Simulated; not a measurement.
**TiGe2: a changed input and its effect**

System: TiGe2 (P4/mmm, 3 atoms in the cell).
Method of the first run: DFT PBE, scalar-relativistic, plane waves, PAW, no spin polarisation.

The structure was made by a generator, so it may or may not be a known phase. Text and figures count atoms from 1; the logs count them from 0 in places.

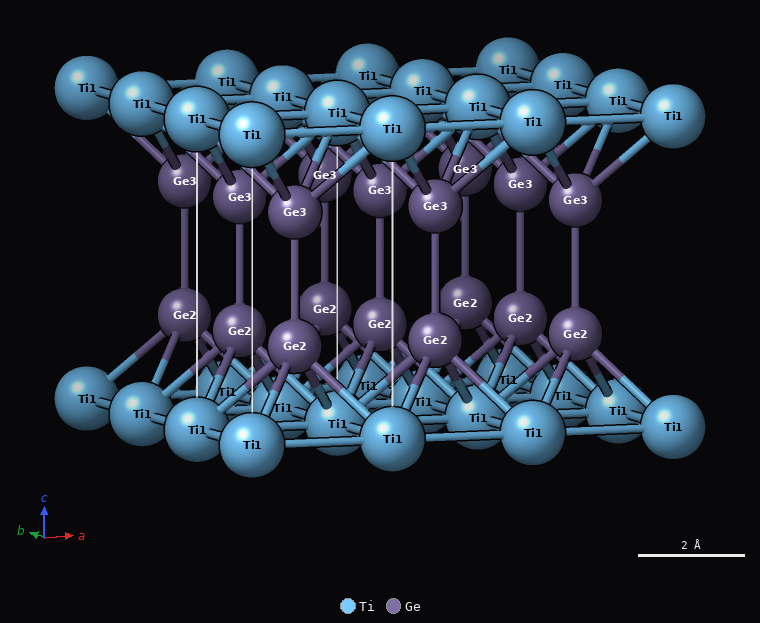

Fig. 1: The structure (ball-and-stick view of the cell of the calculation, repeated 3 × 3 × 1, seen slightly off an axis; atoms are numbered from 1 in the order of the input).

Input file, the first run:
```yaml
crystal:
  lattice:
    - [2.85372462, 0.0, 0.0]
    - [0.0, 2.85372462, 0.0]
    - [0.0, 0.0, 5.91588368]
  atoms:
    - { symbol: Ti, position: [0.0, 0.0, 0.0] }
    - { symbol: Ge, position: [0.5, 0.5, 0.28432271] }
    - { symbol: Ge, position: [0.5, 0.5, 0.71567729] }
basis:
  ecutwfc: 420
kpoints:
  mp_grid: { grid: [6, 6, 4] }
hamiltonian:
  xc: pbe
scf:
  occupations: { method: gaussian, width: 0.1 }
  lower_state_search: "off"
output:
  forces: true
  stress: true
  eigenvalues: true
```

Command:
```bash
dft run input.yaml --threads 1 --pin off --max-ram 2560MiB --backend cpu --events-out ev --progress --plain --runs-dir out
```

Hardware: 1 thread of Arm Neoverse V1, 24 GiB of memory available, shared host.

Output, shortened to warnings, some set-up lines, iterations and results (the first run):
```
Basis set: ecut = 420 eV, 927 PW (Γ), exchange–correlation on 40×40×80 points (8 copies of the dense FFT grid, shifted against one another)
Symmetry: 16 space group operations
k-points: 30 of 144
Initial density: superposition of atomic densities (neutral atoms: chi_scale 0, normalization atom), corrected by the library's trained network
[...]
SCF iter   1: F=—  HF=-11090.298349 eV  |F-HF|=—  |Δ(HF+E_count)|=         —  Δρ=1.06e-2  dr2=1.52e-1  ethr=1.77e-3  ⟨swp⟩=5.0  Hψ=2699  notcnv=0
SCF iter   2: F=—  HF=-11090.281489 eV  |F-HF|=—  |Δ(HF+E_count)|=   1.69e-2  Δρ=3.51e-3  dr2=1.14e-2  ethr=3.80e-4  ⟨swp⟩=2.0  Hψ=1081  notcnv=0  defer=2
SCF iter   3: F=—  HF=-11090.279880 eV  |F-HF|=—  |Δ(HF+E_count)|=   1.61e-3  Δρ=1.95e-3  dr2=6.67e-3  ethr=2.86e-5  ⟨swp⟩=2.0  Hψ=892  notcnv=0  defer=2
SCF iter   4: F=—  HF=-11090.278769 eV  |F-HF|=—  |Δ(HF+E_count)|=   1.11e-3  Δρ=5.31e-4  dr2=2.99e-4  ethr=1.67e-5  ⟨swp⟩=2.0  Hψ=864  notcnv=0  defer=2
SCF iter   5: F=—  HF=-11090.278711 eV  |F-HF|=—  |Δ(HF+E_count)|=   5.79e-5  Δρ=2.61e-4  dr2=6.88e-5  ethr=7.47e-7  ⟨swp⟩=2.1  Hψ=1180  notcnv=0  defer=2
SCF iter   6: F=—  HF=-11090.278737 eV  |F-HF|=—  |Δ(HF+E_count)|=   2.58e-5  Δρ=1.24e-4  dr2=1.39e-5  ethr=1.72e-7  ⟨swp⟩=2.0  Hψ=1186  notcnv=0  defer=2
SCF iter   7: F=—  HF=-11090.278738 eV  |F-HF|=—  |Δ(HF+E_count)|=   1.59e-6  Δρ=3.13e-5  dr2=5.39e-7  ethr=3.48e-8  ⟨swp⟩=2.0  Hψ=891  notcnv=0  defer=2
SCF iter   8: F=—  HF=-11090.278739 eV  |F-HF|=—  |Δ(HF+E_count)|=   4.00e-7  Δρ=1.48e-5  dr2=1.37e-7  ethr=2.50e-10  ⟨swp⟩=5.5  Hψ=2748  notcnv=0
SCF iter   9: F=-11090.278739 eV  HF=-11090.278739 eV  |F-HF|=1.58e-9  |Δ(HF+E_count)|=   1.18e-8  Δρ=2.52e-6  dr2=4.61e-9  ethr=2.50e-10  ⟨swp⟩=5.0  Hψ=2641  notcnv=0
SCF 1 converged in 9 iterations: F = -11090.278739 eV  dr2 = 4.61e-9
SCF converged after 9 iterations
Free energy (F): -11090.278739 eV
Harris-Foulkes:  -11090.278739 eV  (|F-HF|=1.58e-9)
Internal energy: -11090.269508 eV  (E = F + TS)
E sigma→0 (E₀):  -11090.274124 eV
Entropy (-TS):   -0.009230 eV (-3.077 meV/atom)
Fermi energy:    13.833105 eV
--- Per-component energies (eV) ---
  E_band       = -304.727760
  E_kinetic    = 503.421003
  E_local      = -5021.460790  (includes V_loc(G=0)·N_el)
  E_nonlocal   = 845.521561
  E_hartree    = 2210.412432
  E_xc         = -252.295541
  E_vxc        = -256.211500  (∫ρ·V_xc dr)
  E_paw        = -5087.647002  (= ΣΔE_a)
  E_vpaw       = -796.822608  (= ΣTr[D̂ρ^β])
  E_aug_tail   = 0.000695  (compensation charges beyond the density's cutoff)
  E_ewald      = -4288.221865
  E_smearing   = -0.009230  (= −TS)
  E_closure    = 0.000000  (closes the sum)
  Σ components = -11090.278739   (vs F -11090.278739, Δ=0.00e0)
--- Forces (eV/Å), atoms counted from 1 ---
  atom   1  Ti    -0.00000000     0.00000000     0.00000000
  atom   2  Ge    -0.00000000     0.00000000     1.51718189
  atom   3  Ge     0.00000000     0.00000000    -1.51718189
  max |Σ_I F_I| component: 1.43e-30 eV/Å
--- Stress (GPa, compression-positive) ---
       10.756745       0.000000      -0.000000
        0.000000      10.756745       0.000000
       -0.000000       0.000000      13.084700
  P = ⅓ Tr σ = 11.5327 GPa (115.327 kbar)
```

The input of the second run differs as follows (lines with − go, lines with + come):
```diff
-    - [2.85372462, 0.0, 0.0]
-    - [0.0, 2.85372462, 0.0]
-    - [0.0, 0.0, 5.91588368]
+    - [2.9043427894, 0.0, 0.0]
+    - [0.0, 2.9043427894, 0.0]
+    - [0.0, 0.0, 6.1602904506]
-    - { symbol: Ti, position: [0.0, 0.0, 0.0] }
-    - { symbol: Ge, position: [0.5, 0.5, 0.28432271] }
-    - { symbol: Ge, position: [0.5, 0.5, 0.71567729] }
+    - { symbol: Ti, position: [0.0, 0.0, 0.0], spin: 1.0 }
+    - { symbol: Ge, position: [0.5, 0.5, 0.2966322741] }
+    - { symbol: Ge, position: [0.5, 0.5, 0.7033677259] }
+  populations: true
+magnetization:
+  spin_polarized: true
```

How does the second run compare with the first run?

With the same functional and potentials, the second run lies 77.6 meV per atom lower. The pressure goes from 11.53 to −0.26 GPa. The largest force goes from 1.517 to 0.021 eV/Å. The volume per atom goes from 16.06 to 17.32 Å³. With spin allowed, the absolute moment of the cell comes to 0.00 μB. The SCF takes 17 iterations against 9. The plane waves at Γ go from 927 to 993. On the same kind of shared host the second run took about 3.6 times as long. The two runs start from different initial densities, which also moves the count.

Output, shortened to warnings, some set-up lines, iterations and results (the second run):
```
WARN: the starting moments were not kept: the SCF closed with an absolute magnetisation of 1.9e-6 μB, where they sum to 1 μB in size (1 site). That is at most 0.1 of that sum. Measured as dr2_m measures the in/out step, that magnetisation stands 5.8e-13 eV from none, at or under the dr2_threshold of 1.0e-7 eV: it is no larger than a step whose dr2_m would equal this threshold. The system may hold …
Basis set: ecut = 420 eV, 993 PW (Γ), exchange–correlation on 40×40×90 points (8 copies of the dense FFT grid, shifted against one another)
Symmetry: 16 space group operations
k-points: 30 of 144
Initial density: superposition of atomic densities (chi_scale 0.1, normalization cell)
[...]
SCF iter   1: F=—  HF=-11091.038768 eV  |F-HF|=—  |Δ(HF+E_count)|=         —  Δρ=4.03e-2 (↑2.95e-2 ↓4.03e-2)  dr2=4.01e0  dr2_m=3.72e-1  M=0.252 μB ∫|m|=0.358 μB  β_m=0.30  …
SCF iter   2: F=—  HF=-11090.828060 eV  |F-HF|=—  |Δ(HF+E_count)|=   2.11e-1  Δρ=2.73e-2 (↑2.61e-2 ↓2.73e-2)  dr2=2.14e0  dr2_m=2.16e-1  M=0.231 μB ∫|m|=0.303 μB  β_m=0.30  …
SCF iter   3: F=—  HF=-11090.537234 eV  |F-HF|=—  |Δ(HF+E_count)|=   2.91e-1  Δρ=2.17e-2 (↑2.17e-2 ↓1.26e-2)  dr2=2.58e-1  dr2_m=1.23e-1  M=0.226 μB ∫|m|=0.272 μB  β_m=0.30  …
SCF iter   4: F=—  HF=-11090.487226 eV  |F-HF|=—  |Δ(HF+E_count)|=   5.00e-2  Δρ=1.31e-2 (↑1.21e-2 ↓1.31e-2)  dr2=3.02e-2  dr2_m=7.14e-2  M=0.186 μB ∫|m|=0.239 μB  β_m=0.30  …
SCF iter   5: F=—  HF=-11090.494390 eV  |F-HF|=—  |Δ(HF+E_count)|=   7.16e-3  Δρ=1.02e-2 (↑9.69e-3 ↓1.02e-2)  dr2=1.44e-2  dr2_m=4.39e-2  M=0.159 μB ∫|m|=0.207 μB  β_m=0.30  …
[... 8 lines ...]
SCF iter  14: F=—  HF=-11090.511539 eV  |F-HF|=—  |Δ(HF+E_count)|=   3.35e-7  Δρ=7.99e-6 (↑7.99e-6 ↓7.17e-6)  dr2=3.22e-8  dr2_m=1.52e-8  M=0.000 μB ∫|m|=0.000 μB  β_m=0.81  …
SCF iter  15: F=-11090.511539 eV  HF=-11090.511539 eV  |F-HF|=1.47e-8  |Δ(HF+E_count)|=   1.11e-8  Δρ=3.25e-6 (↑3.25e-6 ↓2.93e-6)  dr2=5.62e-9  dr2_m=2.81e-9  M=0.000 μB …
SCF iter  16: F=-11090.511539 eV  HF=-11090.511539 eV  |F-HF|=1.70e-9  |Δ(HF+E_count)|=  7.37e-10  Δρ=8.58e-7 (↑8.58e-7 ↓7.39e-7)  dr2=1.45e-9  dr2_m=1.17e-10  M=0.000 μB …
SCF iter  17: F=-11090.511539 eV  HF=-11090.511539 eV  |F-HF|=7.28e-11  |Δ(HF+E_count)|=  1.13e-10  Δρ=1.36e-7 (↑1.36e-7 ↓9.29e-8)  dr2=8.85e-11  dr2_m=8.23e-13  M=-0.000 μB …
SCF 1 converged in 17 iterations: F = -11090.511539 eV  dr2 = 8.85e-11
SCF converged after 17 iterations
Magnetization: -0.0000 μB (20.0000 up, 20.0000 down)
Absolute magnetization: 0.0000 μB (∫|ρ↑−ρ↓|, with the PAW one-centre terms)
Spin contamination: 0.0000 ħ² per cell (⟨S²⟩ above its minimum at these occupations)
Per-site moments (μB) at R_I (Å): [(-9.374129554554823e-7, 1.1339458080536877), (6.923331425642081e-8, 1.0335635143531567), (6.923331417116462e-8, 1.0335635143531567)]
Free energy (F): -11090.511539 eV
Harris-Foulkes:  -11090.511539 eV  (|F-HF|=7.28e-11)
Internal energy: -11090.502516 eV  (E = F + TS)
E sigma→0 (E₀):  -11090.507027 eV
Entropy (-TS):   -0.009023 eV (-3.008 meV/atom)
Fermi energy:    12.725053 eV
--- Per-component energies (eV) ---
  E_band       = -351.059875
  E_kinetic    = 497.429788
  E_local      = -5107.051207  (includes V_loc(G=0)·N_el)
  E_nonlocal   = 844.699076
  E_hartree    = 2231.304085
  E_xc         = -249.974297
  E_vxc        = -253.078969  (∫ρ·V_xc dr)
  E_paw        = -5086.932564  (= ΣΔE_a)
  E_vpaw       = -795.667153  (= ΣTr[D̂ρ^β])
  E_aug_tail   = 0.000766  (compensation charges beyond the density's cutoff)
  E_ewald      = -4219.978164
  E_smearing   = -0.009023  (= −TS)
  E_closure    = 0.000000  (closes the sum)
  Σ components = -11090.511539   (vs F -11090.511539, Δ=0.00e0)
--- Forces (eV/Å), atoms counted from 1 ---
  atom   1  Ti    -0.00000000    -0.00000000     0.00000000
  atom   2  Ge    -0.00000000     0.00000000    -0.02116225
  atom   3  Ge     0.00000000     0.00000000     0.02116225
  max |Σ_I F_I| component: 7.40e-30 eV/Å
--- Stress (GPa, compression-positive) ---
       -0.323560       0.000000      -0.000000
        0.000000      -0.323560      -0.000000
       -0.000000      -0.000000      -0.141496
  P = ⅓ Tr σ = -0.2629 GPa (-2.629 kbar)
--- Löwdin populations: 3 sites ---
  site symbol       q [e]    m [muB]
     0     Ti     11.5495    -0.0000
     1     Ge     14.1650     0.0000
     2     Ge     14.1650     0.0000
  spilling = 0.003012 (of n_electrons = 40.000000)
```

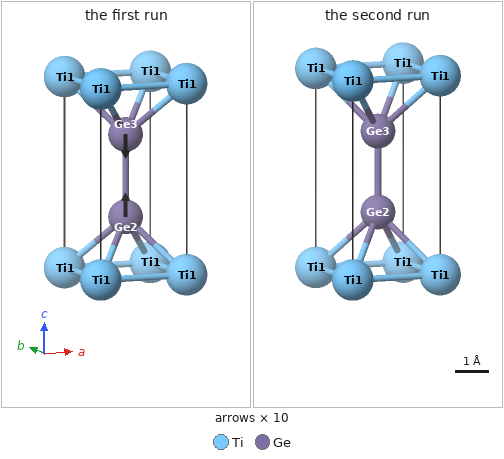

Fig. 2: The two input geometries at one scale (ball-and-stick view of the cell of the calculation, seen slightly off an axis). The black arrows on the first give the shifts of the atoms relative to the cell, with their mean removed, magnified 10 times. The largest moves relative to the cell, 0.076 Å, are those of Ge2 and Ge3. Ti stays in place. (The mean shift of all atoms is removed.) The volume changes by +7.9 %, with a = b 2.854 → 2.904 Å (+1.8 %), c 5.916 → 6.160 Å (+4.1 %). Among the contacts that change: Ti1–Ge2 2.627 → 2.749 Å, Ti1–Ti1 2.854 → 2.904 Å, Ge2–Ge3 2.552 → 2.506 Å.

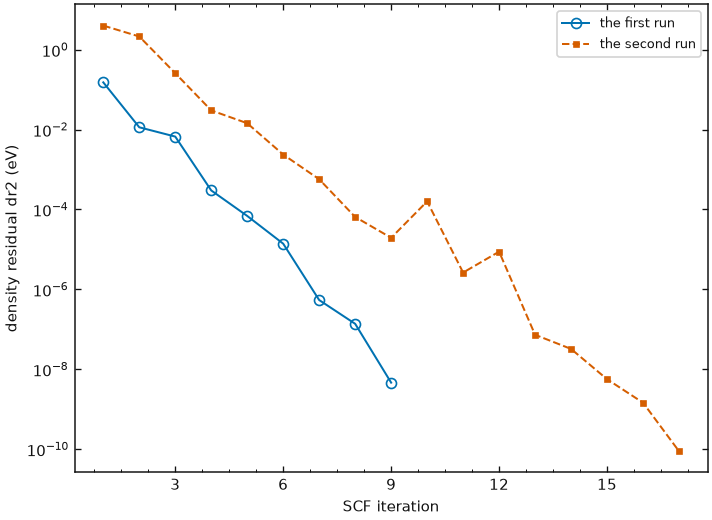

Fig. 3: Convergence of the two runs: density residual dr2 against the SCF iteration. The first run takes 9 iterations in all, and the second run takes 17.

The two runs side by side:

```csv
quantity,the first run,the second run
outcome,converged,converged
free energy per atom (eV),−3696.7596,−3696.8372
"energy per atom, smearing taken to zero (eV)",−3696.7580,−3696.8357
gap on the mesh (eV),0.00,0.00
pressure (GPa),11.53,−0.26
volume per atom (Å³),16.06,17.32
largest force (eV/Å),1.517,0.021
SCF iterations,9,17
irreducible k-points,30,30
plane waves at Γ,927,993
net moment of the cell (μB),–,0.00
absolute moment of the cell (μB),–,0.00
wall time (shared host),2.4 s,8.6 s
```

For the first run: The cell is under a pressure of 11.5 GPa at this level, so it is not at its volume of zero pressure. For the second run: Warnings: starting moments were lost or changed.
